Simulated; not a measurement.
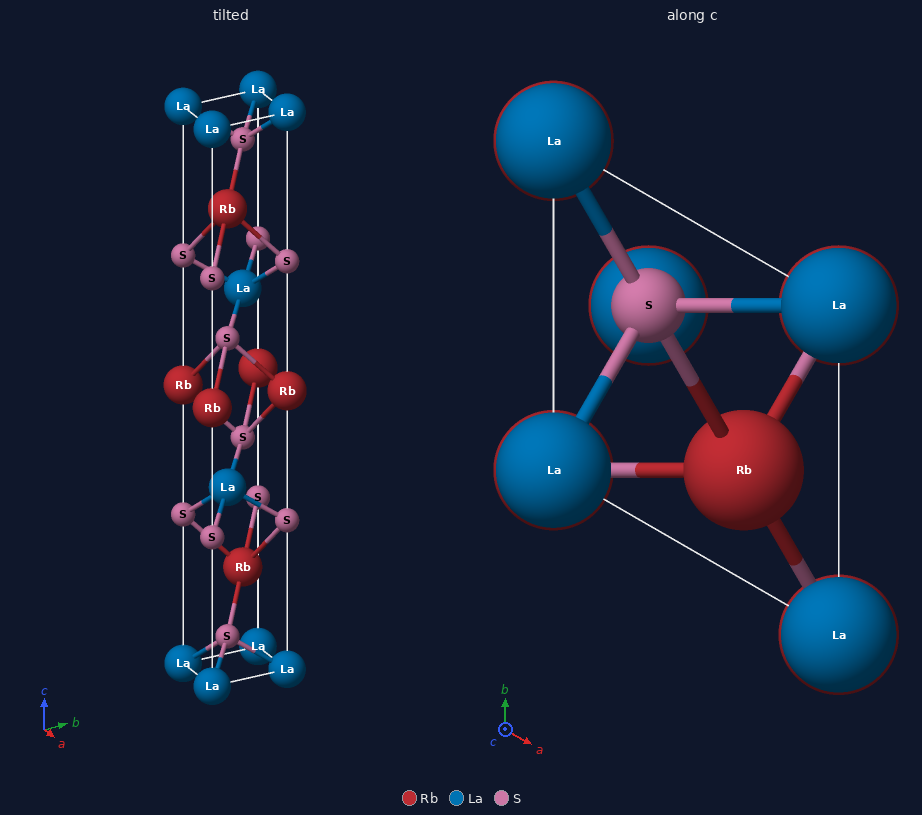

The crystal in a ball-and-stick representation, seen slightly off an axis and along the c axis. The frame is the conventional unit cell; atoms at its boundary are shown with their periodic copies.

RbLaS2, α-NaFeO₂ type, space group R-3m (No. 166), a = 4.328 Å, b = 4.328 Å, c = 23.049 Å, α = 90.00°, β = 90.00°, γ = 120.00°. Provenance: a structure type known for this compound. Earlier steps of the study may have refined or changed the cell and positions. An electronic-structure calculation with the program was run on it.

This one geometry was computed with an electronic-structure code (DFT, plane waves, PAW) at four levels of theory: LDA, PBEsol, PBE with spin-orbit coupling and r2SCAN.

Which level gives the highest pressure at this volume, and what does that say about its equilibrium volume?

Highest: PBE with spin-orbit coupling (0.0 GPa) and r2SCAN (-0.2 GPa), which points to the largest equilibrium volume. Lowest, with the smallest volume: LDA (-3.4 GPa). Levels within 0.5 GPa of each other can't be told apart.

How does the band gap change with the level of theory?

LDA: a gap of 2.49 eV on the k-mesh; PBEsol: a gap of 2.57 eV on the k-mesh; PBE with spin-orbit coupling: a gap of 2.63 eV on the k-mesh; r2SCAN: a gap of 3.02 eV on the k-mesh.

Collect the results in a table.

| level | cutoff (eV) | k-mesh of the run's cell | gap (eV) | pressure (GPa) |
| --- | --- | --- | --- | --- |
| LDA | 420 | 10×10×10 | 2.49 | -3.4 |
| PBEsol | 420 | 10×10×10 | 2.57 | -2.0 |
| PBE with spin-orbit coupling | 420 | 10×10×10 | 2.63 | 0.0 |
| r2SCAN | 500 | 10×10×10 | 3.02 | -0.2 |

Gaps are taken on the k-mesh or band path of each run.

Wall time of the runs with 4 atoms in the input: LDA single point, 11 s; PBEsol single point, 12 s; r2SCAN single point, 30 s; PBE single point with spin-orbit coupling, 1.7 min. They ran on 2 threads of Arm Neoverse V1. Launch command: `dft run input.yaml --threads 2 --pin off --max-ram 2662MiB --backend cpu --events-out ev --progress --plain --runs-dir out`. Each time covers all that its run computed. The hosts were shared, so the times are rough. The program was a development build.
